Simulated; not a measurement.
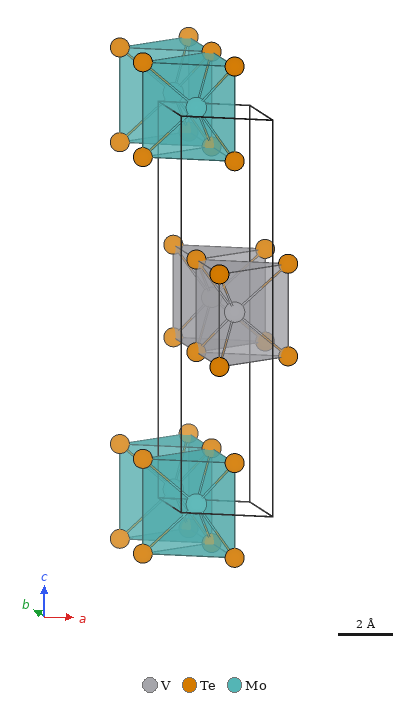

Figure 1. The input geometry (polyhedral view of the cell of the calculation, repeated 1 × 2 × 1, seen slightly off an axis; polyhedra are completed across the faces of the cell).

## Single-point calculation, with input and output: VMoTe$_{4}$ (part 1 of 2)

System: VMoTe$_{4}$ (P-6m2, 6 atoms in the cell).
Method: DFT, PBE, plane waves, PAW, Ueff = 8 eV on V d, spin-polarised.

The structure was made by a generator, so it may or may not be a known phase. Figures and captions count atoms from 1; the log counts them from 0 in places.

**The input**
```yaml
crystal:
  lattice:
    - [3.579425378, 0.0, 0.0]
    - [-1.789712689, 3.0998733084, 0.0]
    - [0.0, 0.0, 15.0640664825]
  atoms:
    - { symbol: V, position: [0.6666666667, 0.3333333333, 0.5], spin: 1.1 }
    - { symbol: Te, position: [0.3333333333, 0.6666666667, 0.3832635336] }
    - { symbol: Te, position: [0.6666666667, 0.3333333333, 0.8805307512] }
    - { symbol: Te, position: [0.3333333333, 0.6666666667, 0.6167364664] }
    - { symbol: Te, position: [0.6666666667, 0.3333333333, 0.1194692488] }
    - { symbol: Mo, position: [0.3333333333, 0.6666666667, 0.0] }
basis:
  ecutwfc: 420
kpoints:
  mp_grid: { grid: [12, 12, 4] }
hamiltonian:
  xc: pbe
  hubbard: { sites: [{ species: V, l: d, u_eff: 8.0 }], double_counting: fll }
scf:
  occupations: { method: gaussian, width: 0.01 }
output:
  forces: true
  eigenvalues: true
  stress: true
magnetization:
  spin_polarized: true
```

Launch command:
```bash
dft run input.yaml --threads 1 --pin off --max-ram 2560MiB --backend cpu --events-out ev --progress --plain --runs-dir out
```

**Log**
```
V: projections on atomic orbitals take those of the free atom [Ne] 3s2 3p6 3d3 4s2, of charge +0.00 (hamiltonian.pseudopotentials.projection_atoms); the dataset's partial waves leave at most 5.8e-7 of an orbital's norm unspanned inside its sphere
Te: projections on atomic orbitals take those of the free atom [Kr] 4d10 5s2 5p4, of charge +0.00 (hamiltonian.pseudopotentials.projection_atoms); the dataset's partial waves leave at most 7.8e-6 of an orbital's norm unspanned inside its sphere
Mo: projections on atomic orbitals take those of the free atom [Ar 3d10] 4s2 4p6 4d5 5s1, of charge +0.00 (hamiltonian.pseudopotentials.projection_atoms); the dataset's partial waves leave at most 6.0e-6 of an orbital's norm unspanned inside its sphere
Engine: dft, x86_64-unknown-linux-gnu
Pseudopotentials: kind: paw
Pseudopotential: V, paw, valence charge 13, recommended cutoff 420 eV (normal), V.paw
Pseudopotential: Te, paw, valence charge 16, recommended cutoff 420 eV (normal), Te.paw
Pseudopotential: Mo, paw, valence charge 14, recommended cutoff 420 eV (normal), Mo.paw
Functional definition: PBE
  parameter kappa = 0.804
  parameter beta = 0.06672455060314922
  exchange = pbe_x(kappa = kappa, mu = beta*pi^2/3)
  correlation = pbe_c(beta = beta)
Crystal: 6 atoms, lattice volume = 167.147 Å³
Basis set: ecut = 420 eV, 3201 PW (Γ), exchange–correlation on 48×48×216 points (8 copies of the dense FFT grid, shifted against one another)
Bands: 56, of which v1, the nominal top of the filled ones, is band 46 counted from 1 (45 counted from 0)
Symmetry: 12 space group operations
Space group: P-6m2 (ITA 187), of the structure as read, at distance tolerance 5.5e-5 Å
Magnetic group: BNS 187.209 (UNI 1439), of the structure as read, at distance tolerance 5.5e-5 Å
k-points: 57 of 576 (time reversal used)
Non-local potential: V, projectors of the file, l = 0: 3, l = 1: 2, l = 2: 3, l = 3: 1
Non-local potential: Te, projectors of the file, l = 0: 2, l = 1: 2, l = 2: 2, l = 3: 2
Non-local potential: Mo, projectors of the file, l = 0: 3, l = 1: 2, l = 2: 2, l = 3: 1
PAW form: soft (Blöchl's): semilocal exchange-correlation on the pseudo side does not see the compensation charge
PAW one-centre angular grid: V, 590 points (default); XC on 64 Gauss nodes
PAW one-centre angular grid: Te, 590 points (default); XC on 64 Gauss nodes
PAW one-centre angular grid: Mo, 590 points (default); XC on 64 Gauss nodes
Starting moments: Σ|m| = 1.1 μB on 1 of 6 sites
Initial wavefunctions: pseudopotential atomic-orbital guess
Functional: x = pbe(κ = 0.804, μ = 0.2195149727645171), c = pbe(β = 0.06672455060314922)
SCF iter   1: F=—  HF=-35800.700047 eV  |F-HF|=—  |Δ(HF+E_count)|=         —  Δρ=1.36e-1 (↑1.36e-1 ↓1.36e-1)  dr2=1.07e3  dr2_m=5.38e-2  M=1.287 μB ∫|m|=1.337 μB  β_m=1.00  ethr=3.10e-3  ⟨swp⟩=7.6  Hψ=25449  notcnv=0  defer=1
preconditioner: auto → Kerker (q_TF=auto, 2.465 Å⁻¹)  [metal: Δε(μ)=0.001 eV  Ē_g=7.721 eV  σ=0.010 eV  W_gap=0.07  n_scr=52 (ndim 8)  ℏωp=17.0 eV  f_vac=0.081  D(μ)=10.93/eV (n_scr^D=94)]
spin=Collinear: Kerker preconditioning applied to the charge; magnetization (m = ρ↑ − ρ↓) channel mixes plain (no charge-response kernel on spin).
SCF iter   2: F=—  HF=-35788.225298 eV  |F-HF|=—  |Δ(HF+E_count)|=    1.25e1  Δρ=7.62e-2 (↑7.62e-2 ↓6.20e-2)  dr2=3.34e1  dr2_m=1.52e-1  M=0.699 μB ∫|m|=1.039 μB  β_m=0.30  ethr=3.10e-3  ⟨swp⟩=4.6  Hψ=15665  notcnv=0  defer=410
SCF iter   3: F=—  HF=-35783.367429 eV  |F-HF|=—  |Δ(HF+E_count)|=    4.86e0  Δρ=3.39e-2 (↑2.11e-2 ↓3.39e-2)  dr2=2.65e1  dr2_m=2.29e-1  M=0.946 μB ∫|m|=1.822 μB  β_m=1.00  ethr=3.10e-3  ⟨swp⟩=4.1  Hψ=14662  notcnv=0  defer=343
SCF iter   4: F=—  HF=-35788.288558 eV  |F-HF|=—  |Δ(HF+E_count)|=    4.92e0  Δρ=1.25e-1 (↑1.25e-1 ↓7.91e-2)  dr2=2.40e2  dr2_m=8.53e-1  M=1.628 μB ∫|m|=2.518 μB  β_m=1.00  ethr=3.10e-3  ⟨swp⟩=4.2  Hψ=16910  notcnv=0  defer=295
SCF iter   5: F=—  HF=-35783.444633 eV  |F-HF|=—  |Δ(HF+E_count)|=    4.84e0  Δρ=7.22e-2 (↑7.22e-2 ↓1.37e-2)  dr2=5.67e1  dr2_m=1.53e0  M=2.513 μB ∫|m|=3.716 μB  β_m=1.00  ethr=3.10e-3  ⟨swp⟩=3.1  Hψ=13953  notcnv=0  defer=353
SCF iter   6: F=—  HF=-35794.629170 eV  |F-HF|=—  |Δ(HF+E_count)|=    1.12e1  Δρ=1.31e-1 (↑1.31e-1 ↓1.31e-1)  dr2=2.26e2  dr2_m=6.41e-2  M=1.627 μB ∫|m|=2.903 μB  β_m=0.30  ethr=3.10e-3  ⟨swp⟩=3.8  Hψ=15537  notcnv=0  defer=295
SCF iter   7: F=—  HF=-35781.703787 eV  |F-HF|=—  |Δ(HF+E_count)|=    1.29e1  Δρ=3.17e-2 (↑3.17e-2 ↓8.45e-3)  dr2=1.95e1  dr2_m=3.33e-1  M=2.488 μB ∫|m|=4.106 μB  β_m=1.00  ethr=3.10e-3  ⟨swp⟩=4.3  Hψ=17413  notcnv=0  defer=447
SCF iter   8: F=—  HF=-35782.265671 eV  |F-HF|=—  |Δ(HF+E_count)|=   5.62e-1  Δρ=8.54e-3 (↑7.55e-3 ↓8.54e-3)  dr2=8.07e-1  dr2_m=1.27e-2  M=2.389 μB ∫|m|=4.090 μB  β_m=1.00  ethr=3.10e-3  ⟨swp⟩=2.9  Hψ=8741  notcnv=0  defer=450
SCF iter   9: F=—  HF=-35783.062004 eV  |F-HF|=—  |Δ(HF+E_count)|=   7.96e-1  Δρ=1.18e-2 (↑1.18e-2 ↓8.94e-3)  dr2=6.70e0  dr2_m=1.12e-2  M=2.524 μB ∫|m|=4.250 μB  β_m=1.00  ethr=8.87e-4  ⟨swp⟩=3.4  Hψ=10048  notcnv=0  defer=467
SCF iter  10: F=—  HF=-35783.337735 eV  |F-HF|=—  |Δ(HF+E_count)|=   2.76e-1  Δρ=8.32e-3 (↑8.32e-3 ↓4.87e-3)  dr2=2.39e0  dr2_m=1.20e-2  M=2.719 μB ∫|m|=4.231 μB  β_m=1.00  ethr=8.87e-4  ⟨swp⟩=2.5  Hψ=8295  notcnv=0  defer=489
SCF iter  11: F=—  HF=-35783.504626 eV  |F-HF|=—  |Δ(HF+E_count)|=   1.67e-1  Δρ=5.10e-3 (↑5.10e-3 ↓2.72e-3)  dr2=1.63e-1  dr2_m=1.46e-2  M=2.676 μB ∫|m|=4.028 μB  β_m=0.30  ethr=8.87e-4  ⟨swp⟩=2.6  Hψ=7364  notcnv=0  defer=491
Mixer restart at iter 11: flushing history
spin-set hold released at iteration 11 (site moments contracting): the magnetisation degrees of freedom join the quasi-Newton model from the next iteration; the mixer history was flushed
SCF iter  12: F=—  HF=-35783.646385 eV  |F-HF|=—  |Δ(HF+E_count)|=   1.42e-1  Δρ=3.14e-3 (↑3.14e-3 ↓1.35e-3)  dr2=3.73e-2  dr2_m=5.08e-3  M=2.748 μB ∫|m|=4.010 μB  β_m=0.65  ethr=1.79e-4  ⟨swp⟩=2.8  Hψ=8065  notcnv=0  defer=457
SCF iter  13: F=—  HF=-35783.868010 eV  |F-HF|=—  |Δ(HF+E_count)|=   2.22e-1  Δρ=3.76e-3 (↑3.76e-3 ↓1.99e-3)  dr2=9.53e-2  dr2_m=5.18e-3  M=3.003 μB ∫|m|=3.844 μB  β_m=0.82  ethr=4.09e-5  ⟨swp⟩=3.5  Hψ=12106  notcnv=0  defer=478
SCF iter  14: F=—  HF=-35783.961989 eV  |F-HF|=—  |Δ(HF+E_count)|=   9.40e-2  Δρ=3.59e-3 (↑3.59e-3 ↓9.36e-4)  dr2=6.17e-2  dr2_m=5.17e-3  M=3.160 μB ∫|m|=3.694 μB  β_m=0.91  ethr=4.09e-5  ⟨swp⟩=3.1  Hψ=12766  notcnv=0  defer=481
SCF iter  15: F=—  HF=-35784.021116 eV  |F-HF|=—  |Δ(HF+E_count)|=   5.91e-2  Δρ=3.80e-3 (↑3.80e-3 ↓1.12e-3)  dr2=1.28e-1  dr2_m=5.39e-3  M=3.230 μB ∫|m|=3.536 μB  β_m=0.30  ethr=4.09e-5  ⟨swp⟩=3.2  Hψ=12138  notcnv=0  defer=480
SCF iter  16: F=—  HF=-35784.038388 eV  |F-HF|=—  |Δ(HF+E_count)|=   1.73e-2  Δρ=1.88e-3 (↑1.88e-3 ↓6.20e-4)  dr2=3.21e-2  dr2_m=1.08e-3  M=3.171 μB ∫|m|=3.482 μB  β_m=0.77  ethr=4.09e-5  ⟨swp⟩=3.4  Hψ=12636  notcnv=0  defer=500
SCF iter  17: F=—  HF=-35784.036733 eV  |F-HF|=—  |Δ(HF+E_count)|=   1.65e-3  Δρ=1.13e-3 (↑1.13e-3 ↓5.81e-4)  dr2=3.33e-2  dr2_m=4.59e-4  M=3.240 μB ∫|m|=3.446 μB  β_m=0.76  ethr=3.53e-5  ⟨swp⟩=2.7  Hψ=8536  notcnv=0  defer=508
SCF iter  18: F=—  HF=-35784.033284 eV  |F-HF|=—  |Δ(HF+E_count)|=   3.45e-3  Δρ=8.23e-4 (↑8.23e-4 ↓6.13e-4)  dr2=1.51e-2  dr2_m=4.09e-4  M=3.218 μB ∫|m|=3.480 μB  β_m=0.80  ethr=3.53e-5  ⟨swp⟩=2.5  Hψ=8826  notcnv=0  defer=509
SCF iter  19: F=—  HF=-35784.033896 eV  |F-HF|=—  |Δ(HF+E_count)|=   6.12e-4  Δρ=1.02e-3 (↑1.02e-3 ↓2.98e-4)  dr2=1.70e-2  dr2_m=4.12e-4  M=3.178 μB ∫|m|=3.467 μB  β_m=0.90  ethr=1.66e-5  ⟨swp⟩=3.4  Hψ=12669  notcnv=0  defer=508
SCF iter  20: F=—  HF=-35784.035493 eV  |F-HF|=—  |Δ(HF+E_count)|=   1.60e-3  Δρ=5.50e-4 (↑5.50e-4 ↓2.57e-4)  dr2=8.77e-3  dr2_m=1.15e-4  M=3.169 μB ∫|m|=3.479 μB  β_m=0.91  ethr=1.66e-5  ⟨swp⟩=2.4  Hψ=7928  notcnv=0  defer=506
SCF iter  21: F=—  HF=-35784.035752 eV  |F-HF|=—  |Δ(HF+E_count)|=   2.59e-4  Δρ=1.15e-4 (↑1.15e-4 ↓1.08e-4)  dr2=1.30e-4  dr2_m=1.03e-5  M=3.200 μB ∫|m|=3.479 μB  β_m=0.86  ethr=9.64e-6  ⟨swp⟩=2.2  Hψ=6780  notcnv=0  defer=507
SCF iter  22: F=—  HF=-35784.035761 eV  |F-HF|=—  |Δ(HF+E_count)|=   9.53e-6  Δρ=1.77e-4 (↑1.77e-4 ↓9.07e-5)  dr2=8.63e-4  dr2_m=1.66e-5  M=3.207 μB ∫|m|=3.475 μB  β_m=0.86  ethr=1.42e-7  ⟨swp⟩=2.1  Hψ=11543  notcnv=0  defer=507
SCF iter  23: F=—  HF=-35784.035755 eV  |F-HF|=—  |Δ(HF+E_count)|=   6.31e-6  Δρ=6.73e-5 (↑6.73e-5 ↓3.07e-5)  dr2=1.34e-4  dr2_m=1.52e-6  M=3.206 μB ∫|m|=3.476 μB  β_m=0.81  ethr=1.42e-7  ⟨swp⟩=2.0  Hψ=7257  notcnv=0  defer=507
SCF iter  24: F=—  HF=-35784.035755 eV  |F-HF|=—  |Δ(HF+E_count)|=   5.30e-7  Δρ=3.38e-5 (↑3.38e-5 ↓2.62e-5)  dr2=3.62e-5  dr2_m=7.47e-7  M=3.200 μB ∫|m|=3.478 μB  β_m=0.91  ethr=1.42e-7  ⟨swp⟩=1.0  Hψ=5878  notcnv=0  defer=507
SCF iter  25: F=—  HF=-35784.035755 eV  |F-HF|=—  |Δ(HF+E_count)|=   4.52e-7  Δρ=1.40e-5 (↑1.38e-5 ↓1.40e-5)  dr2=8.34e-6  dr2_m=1.42e-7  M=3.201 μB ∫|m|=3.478 μB  β_m=0.95  ethr=3.98e-8  ⟨swp⟩=1.0  Hψ=6116  notcnv=0  defer=507
SCF iter  26: F=—  HF=-35784.035755 eV  |F-HF|=—  |Δ(HF+E_count)|=   1.91e-7  Δρ=6.83e-6 (↑6.83e-6 ↓2.75e-6)  dr2=5.84e-7  dr2_m=2.20e-8  M=3.202 μB ∫|m|=3.478 μB  β_m=0.95  ethr=9.16e-9  ⟨swp⟩=1.1  Hψ=5883  notcnv=0  defer=507
SCF iter  27: F=—  HF=-35784.035755 eV  |F-HF|=—  |Δ(HF+E_count)|=   2.49e-8  Δρ=3.96e-6 (↑3.96e-6 ↓1.99e-6)  dr2=1.99e-7  dr2_m=8.02e-9  M=3.202 μB ∫|m|=3.478 μB  β_m=0.98  ethr=6.42e-10  ⟨swp⟩=1.4  Hψ=6031  notcnv=0  defer=507
iter 28 met the thresholds in force, and the SCF goes on: an eigenvalue changes by 1.79 meV, over its tolerance of 0.50 meV (output.eigenvalues, Limitations)
SCF iter  28: F=-35784.035755 eV  HF=-35784.035755 eV  |F-HF|=8.05e-8  |Δ(HF+E_count)|=   3.78e-9  Δρ=1.74e-6 (↑1.74e-6 ↓6.71e-7)  dr2=8.39e-8  dr2_m=1.14e-9  M=3.202 μB ∫|m|=3.478 μB  β_m=0.90  ethr=1.10e-10  ⟨swp⟩=14.2  Hψ=31566  notcnv=0
SCF iter  29: F=-35784.035755 eV  HF=-35784.035755 eV  |F-HF|=1.37e-9  |Δ(HF+E_count)|=  3.13e-10  Δρ=2.58e-7 (↑2.58e-7 ↓2.09e-7)  dr2=1.62e-9  dr2_m=1.87e-11  M=3.202 μB ∫|m|=3.478 μB  ethr=9.22e-11  ⟨swp⟩=1.9  Hψ=13611  notcnv=0
SCF 1 converged in 29 iterations: F = -35784.035755 eV  dr2 = 1.62e-9
  greatest PAW one-centre occupation: 1.000 electrons in one spin orbital (limit 2), on the V atom at site 0 (counted from 0), in its partial waves of l = 1
Symmetry: 6 space group operations
k-points: 69 of 576 (time reversal used)
Initial density: read from a saved state, or passed on in memory by an earlier SCF of this step, an earlier step, the calling program or the single point that the run made first
Starting moments: Σ|m| = 1.1 μB on 1 of 6 sites; this step starts from the density that it was given
Initial wavefunctions: those read from a saved state, or passed on in memory by an earlier step or the calling program
iter 1 solved again at ethr=1.79e-12 eV; its pass at ethr=1.10e-6 eV (dr2=1.63e-9 eV) is discarded
```

The run behind this (6 atoms in its input) took 3.4 min of wall time on one thread of AMD EPYC 9R45 (Zen 5), with a peak memory of 1.6 GiB. The host was shared, so the time is rough. The program was a development build.
